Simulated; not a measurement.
# GdAg₂ (slab): what the fields show

Input file:

```
crystal:
  lattice:
    - [3.7776377578, 0.0, 0.0]
    - [0.0, 3.7776377578, 0.0]
    - [0.0, 0.0, 24.9313293987]
  atoms:
    - { symbol: Ag, position: [0.0, 0.0, 0.3409364926] }
    - { symbol: Gd, position: [0.5, 0.5, 0.405678603], spin: 7.67 }
    - { symbol: Ag, position: [0.0, 0.0, 0.4704207135] }
    - { symbol: Ag, position: [0.5, 0.5, 0.5295792865] }
    - { symbol: Gd, position: [0.0, 0.0, 0.594321397], spin: 7.67 }
    - { symbol: Ag, position: [0.5, 0.5, 0.6590635074] }
basis:
  ecutwfc: 420
kpoints:
  mp_grid: { grid: [8, 8, 1] }
hamiltonian:
  xc: pbe
scf:
  occupations: { method: gaussian, width: 0.1 }
  lower_state_search: "off"
output:
  forces: true
  eigenvalues: true
  populations: true
  write_density: true
  write_potential: true
  elf: true
  volumetric_format: npy
magnetization:
  spin_polarized: true
relax:
  adjacent_minimum: "off"
  f_tol: 0.03
  max_steps: 70
  constraints: [{ sites: [0, 1, 2] }]
efield:
  axis: 3
  dipole_correction: true
  ramp_width: 0.04
```

Run with:

```sh
dft run input.yaml --threads 4 --pin off --max-ram 10240MiB --backend cpu --events-out ev --progress --plain --runs-dir out
```

The fields are those of the relaxed geometry.

Built by placing these elements on a known structure type; spin-polarised.

The calculation used DFT PBE, scalar-relativistic, plane waves, PAW.

In a PAW calculation such maps are meaningful between the atoms, not at the nuclei.

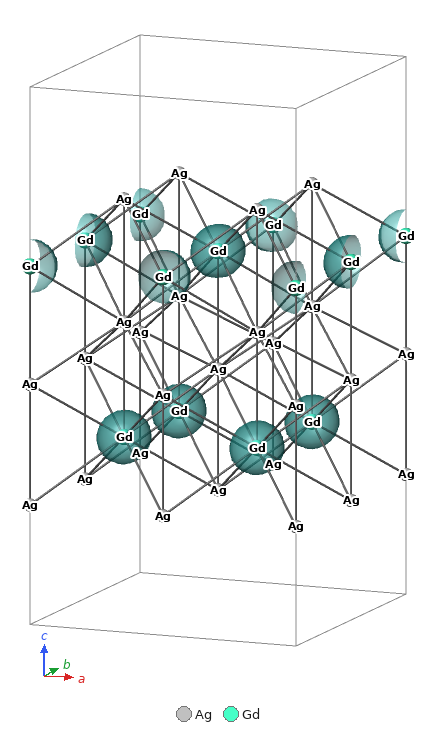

Figure 1. Isosurfaces of the spin density at +1 (teal) and −1 e/Å³ (pink), seen slightly off an axis. Sticks mark near contacts.

Describe the spin distribution.

The largest spin moments sit on Gd: +7.0 μB (×2) in one cell of 6 atoms: parallel moments (a ferromagnetic arrangement) in this solution. The cell of the calculation (6 atoms) carries 14.5 μB of net spin moment. Only one sign reaches the isovalue.

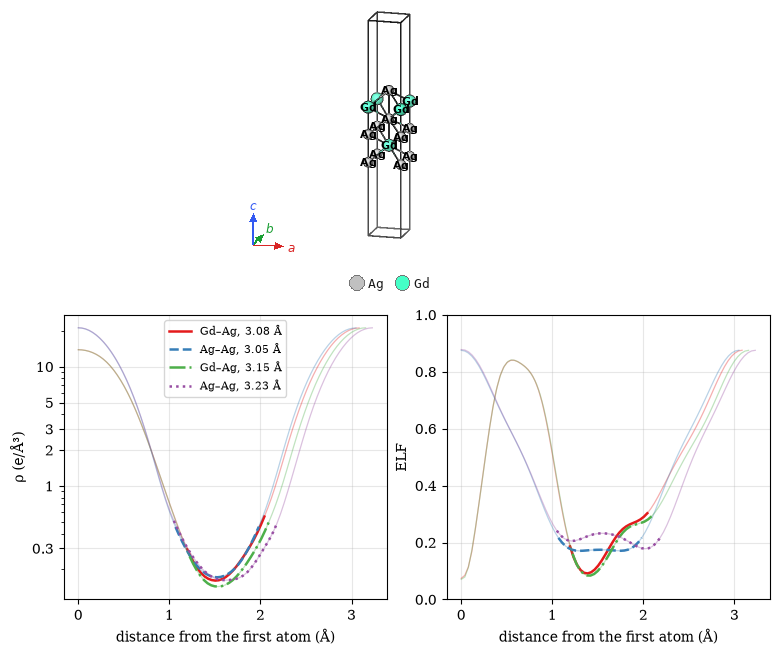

Figure 2. Valence charge density (pseudo) and ELF along straight lines between neighbouring atoms. Thin, pale parts lie inside the atomic spheres. The structure is drawn too.

Compare the contacts.

Gd–Ag (3.08 Å): ρ at the midpoint is about 0.16 e/Å³; the ELF is about 0.15 at the midpoint (no localised pair shows between them).
Ag–Ag (3.05 Å): the density is about 0.17 e/Å³ at the midpoint; the ELF is about 0.15 at the midpoint: no shared electron pair shows on this line.
Gd–Ag (3.15 Å): ρ at the midpoint is about 0.15 e/Å³; the ELF is about 0.15 at the midpoint; no localised pair shows between them.
Ag–Ag (3.23 Å): the density is about 0.16 e/Å³ at the midpoint; the ELF is about 0.25 at the midpoint; no localised pair shows between them.

Metal or insulator at this level of theory?

It is gapless in this calculation (a metal or semimetal).

Run time: the PBE relaxation behind this (6 atoms in its input) took 52 s of wall time on 4 threads of Intel Xeon Platinum 8488C (Sapphire Rapids), with a peak memory of 1.4 GiB. The host was shared, so the time is rough. The program was a development build.
